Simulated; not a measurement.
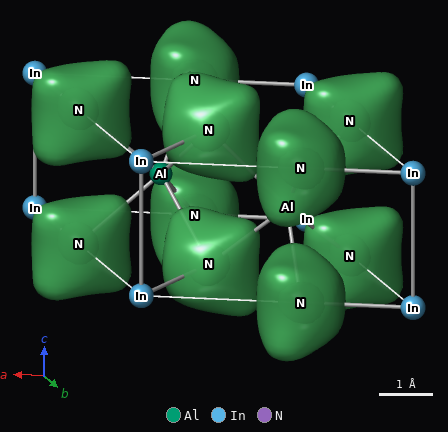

Figure. Al₂InN₃. Isosurface of the electron localisation function at 0.65 (green), seen at an oblique angle. Core shells and regions of very low density are left out. Sticks mark near contacts.

Space group P-62m; a structure generated by program, which may or may not match a known phase.

Computed with DFT PBE, scalar-relativistic, plane waves, PAW.

Question: What do the ELF domains correspond to?

Answer: The surface consists of three regions on N in which the atom's valence shell and bonds are merged, counted in one cell of 6 atoms. Any copies at cell faces, edges or corners count once. Profiles from the grid: Al–N (2.10 Å): the ELF peaks at about 0.85 in the valence shell of N, 0.7 Å from its nucleus, and is about 0.80 at the midpoint. In–N (2.16 Å): the ELF peaks at about 0.80 in the valence shell of N, 0.6 Å from its nucleus, and is about 0.25 at the midpoint; no shared electron pair shows on this line.

Run time: the PBE cell relaxation behind this (6 atoms in its input) needed 5.7 min of wall time on one thread of Intel Xeon at 2.5 GHz (Skylake/Cascade Lake), with a peak memory of 0.56 GiB. The host was shared, so the time is rough. The program was a development build.
